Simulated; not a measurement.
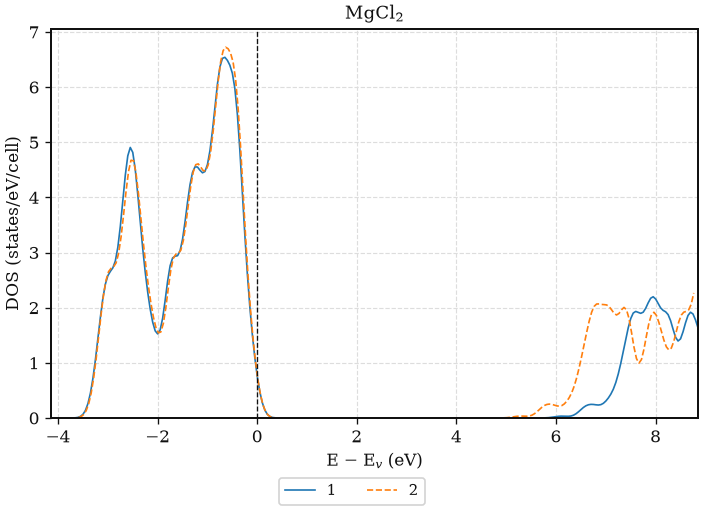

Total densities of states of MgCl₂, space group R-3m (No. 166), 3 atoms in the cell, CdCl2 (3R octahedral) bulk type, hydrostatic strain +3.9%, by two methods on the same cell. The curves are built from the levels of the k mesh with Gaussians 0.3 eV wide, which also blur the band edges. Each is counted from its own valence-band top.

**Which curve is which? The methods: PBE, r2SCAN.**

1 is r2SCAN; 2 is PBE. r2SCAN gives a gap of 6.02 eV and PBE gives a gap of 5.19 eV.

Settings. r2SCAN: DFT, r2SCAN, plane waves, PAW, no spin polarisation, 8×8×8 k mesh, 500 eV cutoff. PBE: DFT, PBE, plane waves, PAW, no spin polarisation, 8×8×8 k mesh, 420 eV cutoff.

Run times: of two timed runs behind this, the shorter needed 3.7 s of wall time and the longer 7.5 s, on 4 threads of Intel Xeon at 2.5 GHz (Skylake/Cascade Lake). Shared hosts; development build.
